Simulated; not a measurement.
## Run report: GeSi62 (charge −2), geometry relaxation (part 3 of 3)

GeSi62 (defect cell, 63 atoms in the cell, total charge −2); DFT PBEsol, scalar-relativistic, plane waves, PAW, PAW set soft_1, no spin polarisation; cutoff 420 eV, 1×1×1 k-mesh, Fermi–Dirac smearing of 0.05 eV. It belongs to a series of runs on one base structure; here: end point B relaxed.

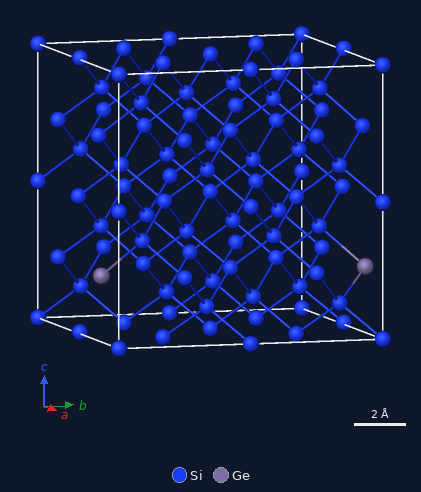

**Figure 1.** The geometry at step 3 of the log (ball-and-stick view of the cell of the calculation, seen slightly off an axis).

Trajectory as extended XYZ, continued:
```
63
Lattice="10.8600 0.0000 0.0000 0.0000 10.8600 0.0000 0.0000 0.0000 10.8600" Properties=species:S:1:pos:R:3:forces:R:3 step=2 energy=-42763.25400
Si    5.4564    0.0285    0.0264    0.0434   0.0417   0.0434
Ge    8.0931    0.0519    2.6631   -0.2431   0.2431  -0.2431
Si    8.1165    2.6886    0.0264   -0.0417  -0.0434   0.0434
Si    9.4856    4.0530    1.3670    0.0046  -0.0348   0.0262
Si    9.4974    1.3874    4.0674    0.1543   0.1406   0.1543
Si    0.0100    0.0061    0.0003   -0.0196  -0.0183   0.0130
Si    1.3594    1.3586    1.3564   -0.0067   0.0034  -0.0034
Si    2.7114    2.7107    0.0043   -0.0050  -0.0033   0.0033
Si    4.0919    4.0531    1.3452    0.0323  -0.0323  -0.0584
Si    5.4343    5.4336    0.0043    0.0033   0.0050   0.0033
Si    6.7864    6.7856    1.3564   -0.0034   0.0067  -0.0034
Si    8.1389    8.1350    0.0003    0.0183   0.0196   0.0130
Si    9.4974    9.5076    1.3276    0.1543  -0.1543  -0.1406
Si    2.7112    0.0044    2.7106    0.0000   0.0040  -0.0040
Si    4.0920    1.3480    4.0556    0.0348  -0.0262   0.0046
Si    5.4564    2.6886    2.6865    0.0434  -0.0434  -0.0417
Si    6.7970    4.0530    4.0556    0.0262  -0.0348   0.0046
Si    8.1406    5.4338    2.7106   -0.0040   0.0000  -0.0040
Si    9.5008    6.7936    4.0708    0.0204   0.0348   0.0204
Si    5.4303    0.0061    5.4400    0.0130  -0.0183  -0.0196
Si    6.7864    1.3586    6.7894   -0.0034   0.0034  -0.0067
Si    8.1389    2.7147    5.4400    0.0183  -0.0130  -0.0196
Si    9.5034    4.0710    6.7914    0.0008  -0.0245   0.0049
Si    8.1406    0.0044    8.1412   -0.0040   0.0040   0.0000
Si    9.4856    1.3480    9.5220    0.0046  -0.0262   0.0348
Si   -0.0062    5.4232    0.0044    0.0202   0.0517  -0.0596
Si    1.3598    6.7852    1.3585   -0.0005   0.0005   0.0331
Si    2.7218    8.1512    0.0044   -0.0517  -0.0202  -0.0596
Si    4.0920    9.5194    1.3670    0.0348  -0.0046   0.0262
Si    0.0100    2.7147    2.7089   -0.0196  -0.0130   0.0183
Si    1.3614    4.0710    4.0734    0.0049  -0.0245   0.0008
Si    2.7237    5.4213    2.7119   -0.0454   0.0454   0.0549
Si    4.0740    6.7836    4.0734    0.0245  -0.0049   0.0008
Si    5.4303    8.1350    2.7089    0.0130   0.0196   0.0183
Si    6.7576    9.5076    4.0674   -0.1406  -0.1543   0.1543
Si   -0.0044    0.0083    5.4256    0.0097  -0.0195   0.0097
Si    1.3598    1.3565    6.7898   -0.0005  -0.0331  -0.0005
Si    2.7218    2.7106    5.4238   -0.0517   0.0596   0.0202
Si    4.0755    4.0695    6.7839    0.0176  -0.0176  -0.0273
Si    5.4344    5.4232    5.4238   -0.0596   0.0517   0.0202
Si    6.7885    6.7852    6.7898    0.0331   0.0005  -0.0005
Si    8.1367    8.1494    5.4256    0.0195  -0.0097   0.0097
Si    9.5008    9.5042    6.7814    0.0204  -0.0204  -0.0348
Si    2.7237    0.0031    8.1537   -0.0454  -0.0549  -0.0454
Si    4.0919    1.3698    9.5219    0.0323   0.0584   0.0323
Si    5.4343    2.7107    8.1414    0.0033  -0.0033  -0.0050
Si    6.7752    4.0531    9.5219   -0.0584  -0.0323   0.0323
Si    8.1419    5.4213    8.1537    0.0549   0.0454  -0.0454
Si    9.5034    6.7836    9.5040    0.0008  -0.0049   0.0245
Si   -0.0044    8.1494    2.7067    0.0097  -0.0097   0.0195
Si    1.3514    9.5042    4.0708   -0.0348  -0.0204   0.0204
Si    0.0019    5.4343    5.4319    0.0126   0.0316   0.0126
Si    1.3579    6.7871    6.7879   -0.0023   0.0023  -0.0023
Si    2.7107    8.1431    5.4319   -0.0316  -0.0126   0.0126
Si    4.0740    9.5016    6.7914    0.0245  -0.0008   0.0049
Si   -0.0062    2.7106    8.1518    0.0202   0.0596  -0.0517
Si    1.3539    4.0695    9.5055   -0.0273  -0.0176   0.0176
Si    2.7133    5.4317    8.1433   -0.0300   0.0300  -0.0300
Si    4.0755    6.7911    9.5055    0.0176   0.0273   0.0176
Si    5.4344    8.1512    8.1518   -0.0596  -0.0202  -0.0517
Si    6.7970    9.5194    9.5220    0.0262  -0.0046   0.0348
Si    0.0019    8.1431    8.1407    0.0126  -0.0126  -0.0316
Si    1.3614    9.5016    9.5040    0.0049  -0.0008   0.0245
63
Lattice="10.8600 0.0000 0.0000 0.0000 10.8600 0.0000 0.0000 0.0000 10.8600" Properties=species:S:1:pos:R:3:forces:R:3 step=3 energy=-42763.31026
Si    5.4810    0.0493    0.0510    0.0215   0.0016   0.0215
Ge    7.9838    0.1612    2.5538   -0.0436   0.0436  -0.0436
Si    8.0957    2.6640    0.0510   -0.0016  -0.0215   0.0215
Si    9.4827    4.0416    1.3689    0.0223   0.0219  -0.0300
Si    9.4932    1.3896    4.0632    0.0208  -0.0376   0.0208
Si    0.0096    0.0037    0.0056   -0.0179  -0.0458  -0.0159
Si    1.3593    1.3552    1.3598    0.0196  -0.0021   0.0021
Si    2.7092    2.7077    0.0073    0.0015   0.0238  -0.0238
Si    4.1029    4.0421    1.3422   -0.0305   0.0305   0.0225
Si    5.4373    5.4358    0.0073   -0.0238  -0.0015  -0.0238
Si    6.7898    6.7857    1.3598    0.0021  -0.0196   0.0021
Si    8.1413    8.1354    0.0056    0.0458   0.0179  -0.0159
Si    9.4932    9.5118    1.3254    0.0208  -0.0208   0.0376
Si    2.7132    0.0016    2.7134    0.0148  -0.0183   0.0183
Si    4.1034    1.3461    4.0527   -0.0219   0.0300   0.0223
Si    5.4810    2.6640    2.6657    0.0215  -0.0215  -0.0016
Si    6.7989    4.0416    4.0527   -0.0300   0.0219   0.0223
Si    8.1434    5.4318    2.7134    0.0183  -0.0148   0.0183
Si    9.5043    6.7983    4.0743    0.0106  -0.0219   0.0106
Si    5.4356    0.0037    5.4396   -0.0159  -0.0458  -0.0179
Si    6.7898    1.3552    6.7893    0.0021  -0.0021   0.0196
Si    8.1413    2.7094    5.4396    0.0458   0.0159  -0.0179
Si    9.5055    4.0673    6.7886   -0.0038  -0.0065   0.0007
Si    8.1434    0.0016    8.1432    0.0183  -0.0183   0.0148
Si    9.4827    1.3461    9.5334    0.0223   0.0300  -0.0219
Si   -0.0054    5.4273    0.0043   -0.0177  -0.0023   0.0088
Si    1.3605    6.7845    1.3681    0.0228  -0.0228   0.0200
Si    2.7177    8.1504    0.0043    0.0023   0.0177   0.0088
Si    4.1034    9.5223    1.3689   -0.0219  -0.0223  -0.0300
Si    0.0096    2.7094    2.7113   -0.0179   0.0159   0.0458
Si    1.3586    4.0673    4.0755    0.0007  -0.0065  -0.0038
Si    2.7257    5.4193    2.7198   -0.0007   0.0007  -0.0293
Si    4.0777    6.7864    4.0755    0.0065  -0.0007  -0.0038
Si    5.4356    8.1354    2.7113   -0.0159   0.0179   0.0458
Si    6.7554    9.5118    4.0632    0.0376  -0.0208   0.0208
Si   -0.0070    0.0071    5.4230   -0.0390   0.0369  -0.0390
Si    1.3605    1.3469    6.7905    0.0228  -0.0200   0.0228
Si    2.7177    2.7107    5.4246    0.0023  -0.0088  -0.0177
Si    4.0776    4.0674    6.7805   -0.0011   0.0011   0.0197
Si    5.4343    5.4273    5.4246    0.0088  -0.0023  -0.0177
Si    6.7981    6.7845    6.7905    0.0200  -0.0228   0.0228
Si    8.1379    8.1520    5.4230   -0.0369   0.0390  -0.0390
Si    9.5043    9.5007    6.7767    0.0106  -0.0106   0.0219
Si    2.7257   -0.0048    8.1557   -0.0007   0.0293  -0.0007
Si    4.1029    1.3728    9.5329   -0.0305  -0.0225  -0.0305
Si    5.4373    2.7077    8.1392   -0.0238   0.0238   0.0015
Si    6.7722    4.0421    9.5329    0.0225   0.0305  -0.0305
Si    8.1498    5.4193    8.1557   -0.0293   0.0007  -0.0007
Si    9.5055    6.7864    9.5077   -0.0038  -0.0007   0.0065
Si   -0.0070    8.1520    2.7079   -0.0390   0.0390  -0.0369
Si    1.3467    9.5007    4.0743    0.0219  -0.0106   0.0106
Si    0.0040    5.4380    5.4340   -0.0223  -0.0051  -0.0223
Si    1.3577    6.7873    6.7877    0.0196  -0.0196   0.0196
Si    2.7070    8.1410    5.4340    0.0051   0.0223  -0.0223
Si    4.0777    9.4995    6.7886    0.0065   0.0038   0.0007
Si   -0.0054    2.7107    8.1477   -0.0177  -0.0088   0.0023
Si    1.3505    4.0674    9.5076    0.0197   0.0011  -0.0011
Si    2.7109    5.4341    8.1409    0.0131  -0.0131   0.0131
Si    4.0776    6.7945    9.5076   -0.0011  -0.0197  -0.0011
Si    5.4343    8.1504    8.1477    0.0088   0.0177   0.0023
Si    6.7989    9.5223    9.5334   -0.0300  -0.0223  -0.0219
Si    0.0040    8.1410    8.1370   -0.0223   0.0223   0.0051
Si    1.3586    9.4995    9.5077    0.0007   0.0038   0.0065
63
Lattice="10.8600 0.0000 0.0000 0.0000 10.8600 0.0000 0.0000 0.0000 10.8600" Properties=species:S:1:pos:R:3:forces:R:3 step=4 energy=-42763.31687
Si    5.4865    0.0510    0.0565    0.0020  -0.0087   0.0020
Ge    7.9357    0.2093    2.5057    0.0056  -0.0056   0.0056
Si    8.0940    2.6585    0.0565    0.0087  -0.0020   0.0020
Si    9.4856    4.0394    1.3680    0.0053   0.0158  -0.0055
Si    9.4828    1.3800    4.0528   -0.0070  -0.0068  -0.0070
Si    0.0073   -0.0009    0.0092   -0.0036  -0.0133  -0.0036
Si    1.3622    1.3526    1.3624    0.0124  -0.0060   0.0060
Si    2.7106    2.7078    0.0072    0.0004   0.0061  -0.0061
Si    4.1032    4.0418    1.3453   -0.0194   0.0194   0.0202
Si    5.4372    5.4344    0.0072   -0.0061  -0.0004  -0.0061
Si    6.7924    6.7828    1.3624    0.0060  -0.0124   0.0060
Si    8.1459    8.1377    0.0092    0.0133   0.0036  -0.0036
Si    9.4828    9.5222    1.3350   -0.0070   0.0070   0.0068
Si    2.7178   -0.0018    2.7168    0.0045  -0.0054   0.0054
Si    4.1056    1.3470    4.0556   -0.0158   0.0055   0.0053
Si    5.4865    2.6585    2.6640    0.0020  -0.0020   0.0087
Si    6.7980    4.0394    4.0556   -0.0055   0.0158   0.0053
Si    8.1468    5.4272    2.7168    0.0054  -0.0045   0.0054
Si    9.5051    6.7988    4.0751   -0.0003  -0.0151  -0.0003
Si    5.4392   -0.0009    5.4373   -0.0036  -0.0133  -0.0036
Si    6.7924    1.3526    6.7922    0.0060  -0.0060   0.0124
Si    8.1459    2.7058    5.4373    0.0133   0.0036  -0.0036
Si    9.5055    4.0655    6.7886    0.0002   0.0041   0.0040
Si    8.1468   -0.0018    8.1478    0.0054  -0.0054   0.0045
Si    9.4856    1.3470    9.5356    0.0053   0.0055  -0.0158
Si   -0.0049    5.4279    0.0057   -0.0054  -0.0057   0.0051
Si    1.3601    6.7849    1.3731    0.0096  -0.0096   0.0004
Si    2.7171    8.1499    0.0057    0.0057   0.0054   0.0051
Si    4.1056    9.5194    1.3680   -0.0158  -0.0053  -0.0055
Si    0.0073    2.7058    2.7159   -0.0036   0.0036   0.0133
Si    1.3586    4.0655    4.0755    0.0040   0.0041   0.0002
Si    2.7258    5.4192    2.7200   -0.0025   0.0025  -0.0206
Si    4.0795    6.7864    4.0755   -0.0041  -0.0040   0.0002
Si    5.4392    8.1377    2.7159   -0.0036   0.0036   0.0133
Si    6.7650    9.5222    4.0528    0.0068   0.0070  -0.0070
Si   -0.0140    0.0101    5.4160   -0.0102   0.0034  -0.0102
Si    1.3601    1.3419    6.7901    0.0096  -0.0004   0.0096
Si    2.7171    2.7093    5.4251    0.0057  -0.0051  -0.0054
Si    4.0787    4.0663    6.7816   -0.0054   0.0054   0.0157
Si    5.4357    5.4279    5.4251    0.0051  -0.0057  -0.0054
Si    6.8031    6.7849    6.7901    0.0004  -0.0096   0.0096
Si    8.1349    8.1590    5.4160   -0.0034   0.0102  -0.0102
Si    9.5051    9.4999    6.7762   -0.0003   0.0003   0.0151
Si    2.7258   -0.0050    8.1558   -0.0025   0.0206  -0.0025
Si    4.1032    1.3697    9.5332   -0.0194  -0.0202  -0.0194
Si    5.4372    2.7078    8.1406   -0.0061   0.0061   0.0004
Si    6.7753    4.0418    9.5332    0.0202   0.0194  -0.0194
Si    8.1500    5.4192    8.1558   -0.0206   0.0025  -0.0025
Si    9.5055    6.7864    9.5095    0.0002  -0.0040  -0.0041
Si   -0.0140    8.1590    2.7049   -0.0102   0.0102  -0.0034
Si    1.3462    9.4999    4.0751    0.0151   0.0003  -0.0003
Si    0.0036    5.4373    5.4336   -0.0046   0.0004  -0.0046
Si    1.3612    6.7838    6.7912    0.0093  -0.0093   0.0093
Si    2.7077    8.1414    5.4336   -0.0004   0.0046  -0.0046
Si    4.0795    9.4995    6.7886   -0.0041  -0.0002   0.0040
Si   -0.0049    2.7093    8.1471   -0.0054  -0.0051   0.0057
Si    1.3516    4.0663    9.5087    0.0157   0.0054  -0.0054
Si    2.7142    5.4308    8.1442   -0.0008   0.0008  -0.0008
Si    4.0787    6.7934    9.5087   -0.0054  -0.0157  -0.0054
Si    5.4357    8.1499    8.1471    0.0051   0.0054   0.0057
Si    6.7980    9.5194    9.5356   -0.0055  -0.0053  -0.0158
Si    0.0036    8.1414    8.1377   -0.0046   0.0046  -0.0004
Si    1.3586    9.4995    9.5095    0.0040  -0.0002  -0.0041
```

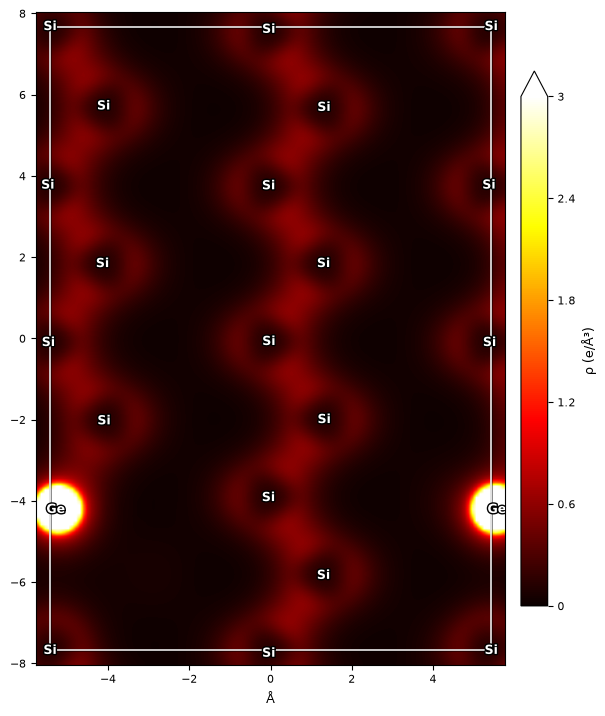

**Figure 2.** Valence charge density (pseudo) on the (101̄) plane of the calculation cell. Si–Si (2.36 Å): the density is about 0.56 e/Å³ at the midpoint, a local maximum along the line. Si–Ge (2.48 Å): the density is about 0.47 e/Å³ at the midpoint. Si–Si (2.36 Å): ρ is about 0.56 e/Å³ halfway, a local maximum along the line. Away from the nuclei the density in this plane falls to 0.02 e/Å³ at its lowest. In a PAW calculation such maps are meaningful between the atoms, not at the nuclei.

Summary:

| quantity | value |
| --- | --- |
| outcome | converged |
| electrons treated | 264 |
| free energy | −42763.3169 eV |
| Fermi energy | 6.601 eV |
| final volume | 1280.82 Å³ |
| largest force (length of the vector) at the end | 0.034 eV/Å |
| hardware | 4 threads of Arm Neoverse V2, 24 GiB of memory available, shared host |
| wall time | 23 s (CPU time 88 s) |
| peak memory | 1.1 GiB |

Notes:

Warnings of the run: the PAW datasets were made with another functional. The cell is charged and computed with a neutralising background, so its energy and pressure depend on the cell and aren't those of a real crystal. The k-point mesh may be coarse for a cell of this size, so the results may not be converged.
